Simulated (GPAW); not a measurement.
# TaN (Pm-3m) in GPAW: further runs

Aim: see how the results for TaN move with the level of theory and the settings. Levels: C09-vdW, LDA. Tasks: phonons.

Everything below comes from runs of GPAW 26.7.0. Logs are shortened: lines on timing, memory, paths and dates and some standing lists are left out, and cuts for length are marked. The log counts tension as positive stress, the text compression.

## (1) The structure

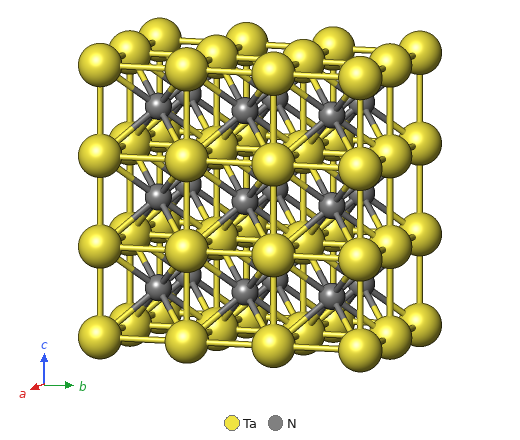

The structure, seen slightly off an axis (tantalum yellow, nitrogen grey).

The cell comes from a database or a generator and needn't be the stable form of this composition.

## (2) Phonons, C09-vdW

File run.py:

```python
import json
import numpy as np
from ase import Atoms
from ase.constraints import FixSymmetry
from ase.io import read, write
from ase.optimize import BFGS
from phonopy import Phonopy
from phonopy.structure.atoms import PhonopyAtoms
from gpaw import GPAW, PW

atoms = read('TaN.cif')

calc = GPAW(mode=PW(680),
            xc={'name': 'C09-vdW', 'backend': 'libvdwxc'},
            kpts={'size': (10, 10, 10), 'gamma': True},
            occupations={'name': 'fermi-dirac', 'width': 0.05},
            nbands=19,
            convergence={'density': 1e-06, 'eigenstates': 1e-09},
            maxiter=150,
            txt='gpaw.txt')
atoms.calc = calc
atoms.set_constraint(FixSymmetry(atoms))
BFGS(atoms, trajectory='relax.traj', logfile='-').run(fmax=0.005, steps=40)
atoms.set_constraint()
energy = atoms.get_potential_energy()
forces = atoms.get_forces()
calc.write('gs.gpw')
write('result.traj', atoms)
print('Cell:', atoms.cell.cellpar().round(4))
print(atoms.get_scaled_positions().round(5))

def force_constants(scale):
    unit = PhonopyAtoms(symbols=atoms.get_chemical_symbols(), cell=atoms.cell[:] * scale**(1 / 3),
                        scaled_positions=atoms.get_scaled_positions())
    ph = Phonopy(unit, supercell_matrix=np.diag([2, 2, 2]), primitive_matrix=np.eye(3), symprec=1e-4)
    ph.generate_displacements(distance=0.03)
    forces = []
    for i, sc in enumerate(ph.supercells_with_displacements):
        a = Atoms(sc.symbols, cell=sc.cell, scaled_positions=sc.scaled_positions, pbc=True)
        c = GPAW(mode=PW(680),
                 xc={'name': 'C09-vdW', 'backend': 'libvdwxc'},
                 kpts={'size': (5, 5, 5), 'gamma': True},
                 occupations={'name': 'fermi-dirac', 'width': 0.05},
                 nbands=108,
                 convergence={'density': 1e-06, 'eigenstates': 1e-09},
                 maxiter=150,
                 txt=f'disp-{scale:.3f}-{i:02d}.txt')
        a.calc = c
        f = a.get_forces()
        forces.append(f - f.mean(axis=0))
        print(f'displacement {i}: drift', f.mean(axis=0).round(5), flush=True)
    ph.forces = forces
    ph.produce_force_constants()
    ph.symmetrize_force_constants()
    return ph

qpoints = [[0.0, 0.0, 0.0], [0.0, 0.0, 0.5], [0.0, 0.5, 0.0], [0.0, 0.5, 0.5], [0.5, 0.0, 0.0], [0.5, 0.0, 0.5], [0.5, 0.5, 0.0], [0.5, 0.5, 0.5]]
results = {}
for scale in [1.0]:
    ph = force_constants(scale)
    ph.run_qpoints(qpoints)
    nu = ph.qpoints.frequencies * 33.35641  # THz to cm^-1
    results[f'{scale:.3f}'] = nu.tolist()
    for qp, f in zip(qpoints, nu):
        print(scale, np.round(qp, 4), f.round(2))

path = atoms.cell.bandpath('GXMGRX,MR', npoints=60, eps=1e-4)
ph.run_qpoints(path.kpts)
results['path'] = (ph.qpoints.frequencies * 33.35641).tolist()
results['path_q'] = path.kpts.tolist()
x, ticks, names = path.get_linear_kpoint_axis()
results['axis'] = [x.tolist(), list(ticks), names]
ph.run_mesh([15, 15, 15], is_gamma_center=True)
ph.run_thermal_properties(temperatures=[0, 100, 200, 300, 500, 800], cutoff_frequency=0.05)
tp = ph.thermal_properties
results['thermal'] = [list(v) for v in (tp.temperatures, tp.free_energy, tp.entropy, tp.heat_capacity)]
for t, fv, s, cv in zip(*results['thermal']):
    print(f'{t:6.0f} K  F {fv:9.4f} kJ/mol  S {s:9.4f} J/K/mol  Cv {cv:9.4f} J/K/mol')
json.dump(results, open('phonons.json', 'w'))
```

File TaN.cif:

```cif
data_TaN
_cell_length_a 2.73230769
_cell_length_b 2.73230769
_cell_length_c 2.73230769
_cell_angle_alpha 90.00000000
_cell_angle_beta 90.00000000
_cell_angle_gamma 90.00000000
_space_group_name_H-M_alt 'Pm-3m'
_space_group_name_Hall '-P 4 2 3'
_space_group_IT_number 221
loop_
_space_group_symop_operation_xyz
'x,y,z'
'-x,-y,-z'
'-y,x,z'
'y,-x,-z'
'-x,-y,z'
'x,y,-z'
'y,-x,z'
'-y,x,-z'
'x,-y,-z'
'-x,y,z'
'-y,-x,-z'
'y,x,z'
'-x,y,-z'
'x,-y,z'
'y,x,-z'
'-y,-x,z'
'z,x,y'
'-z,-x,-y'
'z,-y,x'
'-z,y,-x'
'z,-x,-y'
'-z,x,y'
'z,y,-x'
'-z,-y,x'
'-z,x,-y'
'z,-x,y'
'-z,-y,-x'
'z,y,x'
'-z,-x,y'
'z,x,-y'
'-z,y,x'
'z,-y,-x'
'y,z,x'
'-y,-z,-x'
'x,z,-y'
'-x,-z,y'
'-y,z,-x'
'y,-z,x'
'-x,z,y'
'x,-z,-y'
'-y,-z,x'
'y,z,-x'
'-x,-z,-y'
'x,z,y'
'y,-z,-x'
'-y,z,x'
'x,-z,y'
'-x,z,-y'
loop_
_atom_site_label
_atom_site_type_symbol
_atom_site_symmetry_multiplicity
_atom_site_Wyckoff_symbol
_atom_site_fract_x
_atom_site_fract_y
_atom_site_fract_z
_atom_site_occupancy
Ta1 Ta 1 a 0.0000000000 0.0000000000 0.0000000000 1
N1 N 1 b 0.5000000000 0.5000000000 0.5000000000 1
```

Potentials or basis: GPAW PAW data sets (gpaw-data 1.2.1), pw.

Command:

```sh
$ OMP_NUM_THREADS=1 python run.py
```

gpaw.txt:

```text
__  _  _
 | _ |_)|_||  |
 |__||  | ||/\| - 26.7.0

Input parameters:
  mode=PW(ecut=680.0),
  convergence={'density': 1e-06, 'eigenstates': 1e-09},
  kpts=MonkhorstPack(size=(10, 10, 10), gamma=True),
  maxiter=150,
  nbands=19,
  occupations=Occupations(name='fermi-dirac', width=0.05),
  xc=XC(name='C09-vdW', backend='libvdwxc')

Diagonalizing LCAO Hamiltonian
Converting LCAO to pw mode
   .------.
  /|      |
 * |  N   |
 | .------.
 |/      /
 Ta-----*

Atoms  # Å, Bohr magnetons
|   | symbol |        x |        y |        z |    initial magnetic moments |
|---|--------|----------|----------|----------|-----------------------------|
| 0 |     Ta | 0.000000 | 0.000000 | 0.000000 | ( 0.0000,  0.0000,  0.0000) |
| 1 |      N | 1.366154 | 1.366154 | 1.366154 | ( 0.0000,  0.0000,  0.0000) |

Unit cell  # Å
| periodic |        x |        y |        z |  lengths |    angles |
|----------|----------|----------|----------|----------|-----------|
|      yes | 2.732308 | 0.000000 | 0.000000 | 2.732308 | 90.000000 |
|      yes | 0.000000 | 2.732308 | 0.000000 | 2.732308 | 90.000000 |
|      yes | 0.000000 | 0.000000 | 2.732308 | 2.732308 | 90.000000 |

Number of symmetries: 48
Symmetry operations  # r_c * U_cc + t_c -> r_c
|    | kind |            matrix            |
|----|------|------------------------------|
|  0 |  E   |  1, 0, 0,  0, 1, 0,  0, 0, 1 |
|  1 |  σ   |  1, 0, 0,  0, 1, 0,  0, 0,-1 |
|  2 |  σ   |  1, 0, 0,  0, 0, 1,  0, 1, 0 |
|  3 |  C4  |  1, 0, 0,  0, 0, 1,  0,-1, 0 |
|  4 |  C4  |  1, 0, 0,  0, 0,-1,  0, 1, 0 |
|  5 |  σ   |  1, 0, 0,  0, 0,-1,  0,-1, 0 |
|  6 |  σ   |  1, 0, 0,  0,-1, 0,  0, 0, 1 |
|  7 |  C2  |  1, 0, 0,  0,-1, 0,  0, 0,-1 |
|  8 |  σ   |  0, 1, 0,  1, 0, 0,  0, 0, 1 |
|  9 |  C2  |  0, 1, 0,  1, 0, 0,  0, 0,-1 |
| 10 |  C3  |  0, 1, 0,  0, 0, 1,  1, 0, 0 |
| 11 |  S6  |  0, 1, 0,  0, 0, 1, -1, 0, 0 |
| 12 |  S6  |  0, 1, 0,  0, 0,-1,  1, 0, 0 |
| 13 |  C3  |  0, 1, 0,  0, 0,-1, -1, 0, 0 |
| 14 |  C4  |  0, 1, 0, -1, 0, 0,  0, 0, 1 |
| 15 |  S4  |  0, 1, 0, -1, 0, 0,  0, 0,-1 |
| 16 |  C3  |  0, 0, 1,  1, 0, 0,  0, 1, 0 |
| 17 |  S6  |  0, 0, 1,  1, 0, 0,  0,-1, 0 |
| 18 |  σ   |  0, 0, 1,  0, 1, 0,  1, 0, 0 |
| 19 |  C4  |  0, 0, 1,  0, 1, 0, -1, 0, 0 |
| 20 |  C2  |  0, 0, 1,  0,-1, 0,  1, 0, 0 |
| 21 |  S4  |  0, 0, 1,  0,-1, 0, -1, 0, 0 |
| 22 |  S6  |  0, 0, 1, -1, 0, 0,  0, 1, 0 |
| 23 |  C3  |  0, 0, 1, -1, 0, 0,  0,-1, 0 |
| 24 |  S6  |  0, 0,-1,  1, 0, 0,  0, 1, 0 |
| 25 |  C3  |  0, 0,-1,  1, 0, 0,  0,-1, 0 |
| 26 |  C4  |  0, 0,-1,  0, 1, 0,  1, 0, 0 |
| 27 |  σ   |  0, 0,-1,  0, 1, 0, -1, 0, 0 |
| 28 |  S4  |  0, 0,-1,  0,-1, 0,  1, 0, 0 |
| 29 |  C2  |  0, 0,-1,  0,-1, 0, -1, 0, 0 |
| 30 |  C3  |  0, 0,-1, -1, 0, 0,  0, 1, 0 |
| 31 |  S6  |  0, 0,-1, -1, 0, 0,  0,-1, 0 |
| 32 |  C4  |  0,-1, 0,  1, 0, 0,  0, 0, 1 |
| 33 |  S4  |  0,-1, 0,  1, 0, 0,  0, 0,-1 |
| 34 |  S6  |  0,-1, 0,  0, 0, 1,  1, 0, 0 |
| 35 |  C3  |  0,-1, 0,  0, 0, 1, -1, 0, 0 |
| 36 |  C3  |  0,-1, 0,  0, 0,-1,  1, 0, 0 |
| 37 |  S6  |  0,-1, 0,  0, 0,-1, -1, 0, 0 |
| 38 |  σ   |  0,-1, 0, -1, 0, 0,  0, 0, 1 |
| 39 |  C2  |  0,-1, 0, -1, 0, 0,  0, 0,-1 |
| 40 |  σ   | -1, 0, 0,  0, 1, 0,  0, 0, 1 |
| 41 |  C2  | -1, 0, 0,  0, 1, 0,  0, 0,-1 |
| 42 |  C2  | -1, 0, 0,  0, 0, 1,  0, 1, 0 |
| 43 |  S4  | -1, 0, 0,  0, 0, 1,  0,-1, 0 |
| 44 |  S4  | -1, 0, 0,  0, 0,-1,  0, 1, 0 |
| 45 |  C2  | -1, 0, 0,  0, 0,-1,  0,-1, 0 |
| 46 |  C2  | -1, 0, 0,  0,-1, 0,  0, 0, 1 |
| 47 |  i   | -1, 0, 0,  0,-1, 0,  0, 0,-1 |

[... 63 lines left out ...]
    |   5s |  2.000 |     -72.790 |    1.365 |
    |   6s |  2.000 |      -5.429 |    1.365 |
    |   5p |  6.000 |     -39.427 |    1.349 |
    |   6p |  0.000 |      -1.396 |    1.349 |
    |   5d |  3.000 |      -3.603 |    1.307 |
    |    d |        |      23.609 |    1.307 |

    Using partial waves for Ta as LCAO basis

  N:
    name:    Nitrogen
    Z:       7.0
    valence: 5
    core:    2
    charge:  0.0  # [|e|]
    compensation charges:
      type: gauss
      rc: 0.18  # [Å]
      lmax: 2
    cutoffs:
      filter: 1.11  # [Å]
      core: 0.96  # [Å]
    projectors
    | kind |    occ | energy [eV] | rcut [Å] |
    |------|--------|-------------|----------|
    |   2s |  2.000 |     -18.583 |    0.603 |
    |   2p |  3.000 |      -7.089 |    0.529 |
    |    s |        |       8.629 |    0.603 |
    |    p |        |      20.123 |    0.529 |
    |    d |        |       0.000 |    0.577 |

    Using partial waves for N as LCAO basis

Reference energy: -425654.162905  # eV

eigensolver:
  PPCG
  Converge bands: occupied
  niter=2

density mixing:
  MSR1-Mixer
  Pratt-step length: 0.05
  Maximum mixing coefficient: 0.75
  Old densities: 10
  SVD Regularization: 0.005
  Good broyden scale: 1.0
  Trust region scale: 1.0
  Backstep threshold: 4.0
  History deletion threshold: 6.0
  Fourier metric: weight=20.0, sigma=0.015

occupation numbers:
  Fermi-Dirac:
    width: 0.0500  # eV

poisson solver:
  ecut: 5440.0  # eV

xc functional:
  name: vdW-C09 with libvdwxc
  Mode: serial
  Semilocal: GGA_X_C09X+LDA_C_PW with 2 nearest neighbor stencil
  Corresponding non-local functional: vdW-DF
  Local blocksize: 36 x 36 x 36
  PAW datasets: PBE

convergence criteria:
- Maximum integral of absolute [dens]ity change: 1e-06 electrons / valence electron
- Maximum integral of absolute [eigenst]ate change: 1e-09 eV^2 / valence electron
- Maximum [total energy] change in last 3 cyles: 0.0005 eV / valence electron
maximum number of iterations: 150

SCF iterations
|iter     | |      energy | eigst |  dens |
|---------|-|-------------|-------|-------|
|iter:   1| |   81.420566 | -0.12 |       |
|iter:   2| |   81.733906 | -2.58 | -1.03 |
|iter:   3| |   82.387061 | -1.79 | -1.09 |
|iter:   4| |   82.372934 | -3.24 | -1.65 |
|iter:   5| |   82.360761 | -3.26 | -1.86 |
|iter:   6| |   82.360875 | -4.92 | -2.90 |
|iter:   7| |   82.360875c| -7.00 | -3.77 |
|iter:   8| |   82.360875c| -7.69 | -4.19 |
|iter:   9| |   82.360875c| -9.70c| -5.12 |
|iter:  10| |   82.360875c| -9.79c| -5.77 |
|iter:  11| |   82.360875c|-11.01c| -6.79c|

Converged in 11 steps
Energy contributions relative to reference atoms: (reference = -425654.162905)

Energy contributions:
  Kinetic:          21.085576
  Coulomb:         -20.014341
  Zero:             -0.198933
  External:          0.000000
  Xc:               81.488664
  Entropy:          -0.000184
  Spinorbit:         0.000000
  ----------------------------
  Free energy:      82.360783
  Extrapolated:     82.360875

dipole moment: (-9.770210, -9.770210, -9.770210)  # |e|*Ang

Fermi level: 15.647
Eigenvalues  # (at kpt = [0.000, 0.000, 0.000])
| band index |      eig [eV] | occ [0-2] |
|------------|---------------|-----------|
|          0 |       -53.471 |     2.000 |
|        ... |               |           |
|          2 |       -19.668 |     2.000 |
|          3 |       -19.668 |     2.000 |
|          4 |        -2.673 |     2.000 |
|          5 |        10.763 |     2.000 |
|          6 |        10.763 |     2.000 |
|          7 |        12.921 |     2.000 |
[... 9 lines left out ...]
|         17 |        37.322 |     0.000 |
|         18 |        37.322 |     0.000 |

No gap
No difference between direct/indirect transitions

Forces  # eV/Ang
|        x |       y |       z |
|----------|---------|---------|
| -0.00000 | 0.00000 | 0.00000 |  # Ta   0
|  0.00000 | 0.00000 | 0.00000 |  # N    1

# Writing to gs.gpw (mode='')
```

It took 21 min on 1 thread of Arm Neoverse V2, shared host; peak memory 1.3 GiB.

Results:

| Quantity | Value |
| --- | --- |
| Free energy | 82.3608 eV |
| Band gap on the k mesh | none (metal or under the smearing width) |
| Highest phonon frequency | 535 cm⁻¹ |

Final structure:
```
Ta N
1.0
     2.73231    0.00000    0.00000
     0.00000    2.73231    0.00000
     0.00000    0.00000    2.73231
Ta N
1 1
Direct
  0.00000 0.00000 0.00000
  0.50000 0.50000 0.50000
```

Phonon frequencies in cm⁻¹ (negative: imaginary):
| q point | frequencies |
| --- | --- |
| (0.000, 0.000, 0.000) | 0 0 0 307 307 307 |
| (0.000, 0.000, 0.500) | 79 79 258 410 410 527 |
| (0.000, 0.500, 0.000) | 79 79 258 410 410 527 |
| (0.000, 0.500, 0.500) | 103 206 206 245 488 488 |
| (0.500, 0.000, 0.000) | 79 79 258 410 410 527 |
| (0.500, 0.000, 0.500) | 103 206 206 245 488 488 |
| (0.500, 0.500, 0.000) | 103 206 206 245 488 488 |
| (0.500, 0.500, 0.500) | 195 195 195 535 535 535 |

Caveat: phonon bands are interpolated from a small supercell. Spin-orbit coupling is left out, which matters for the levels of Ta.

(Continued in part 2 of 2.)
